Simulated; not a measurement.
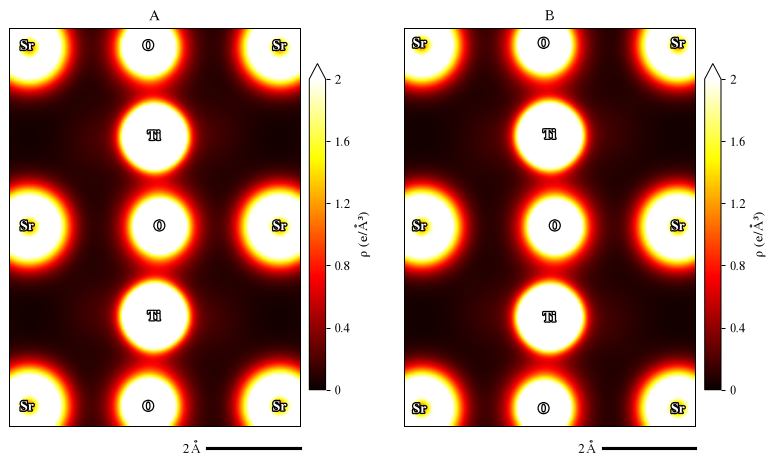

SrTiO3. The valence electron density of two cells that differ in size and shape, on the (110) plane of each (indices in the axes of the calculation cell), at one length scale and on one colour scale; one has 11.6 and the other 12.3 Å³ an atom.

Level of theory: DFT, PBE, plane-wave PAW, default files, scalar-relativistic, frozen cores.

In a PAW calculation such maps are meaningful between the atoms, not at the nuclei.

The larger cell:

```
CELL_PARAMETERS angstrom
-2.79176 2.79176 3.94930
2.79176 -2.79176 3.94930
2.79176 2.79176 -3.94930
ATOMIC_POSITIONS crystal
Sr 0.75000 0.25000 0.50000
Sr 0.25000 0.75000 0.50000
Ti 0.00000 0.00000 0.00000
Ti 0.50000 0.50000 0.00000
O 0.25000 0.25000 0.00000
O 0.75000 0.75000 0.00000
O 0.72832 0.22832 0.95665
O 0.22832 0.27168 0.50000
O 0.27168 0.77168 0.04335
O 0.77168 0.72832 0.50000
```

The smaller cell: a = 5.457 Å, b = 5.457 Å, c = 5.457 Å, α = 119.34°, β = 119.34°, γ = 91.14°.

Q: Which panel shows the smaller cell, and what does the compression change?

A: Panel A is the smaller cell, by 6 % in volume. From the larger cell to the smaller, the shortest Sr–O contact goes from 2.67 to 2.61 Å, and the density at its midpoint from 0.18 to 0.2 e/Å³; Ti–O goes from 1.98 to 1.96 Å, and the density at its midpoint from 0.66 to 0.7 e/Å³; the pressure goes from −1.8 to 9 GPa; the Kohn–Sham gap goes from 1.9 eV to 2.0 eV.

Of two timed runs behind this (inputs of 10 atoms), the shorter took 5.5 s of wall time and the longer 5.7 s, on 4 threads of Intel Xeon 6975P-C (Granite Rapids). Launch command: `dft run input.yaml --threads 4 --pin off --max-ram 8192MiB --backend cpu --events-out ev --progress --plain --runs-dir out`. The hosts were shared, so the times are rough. The program was a development build.
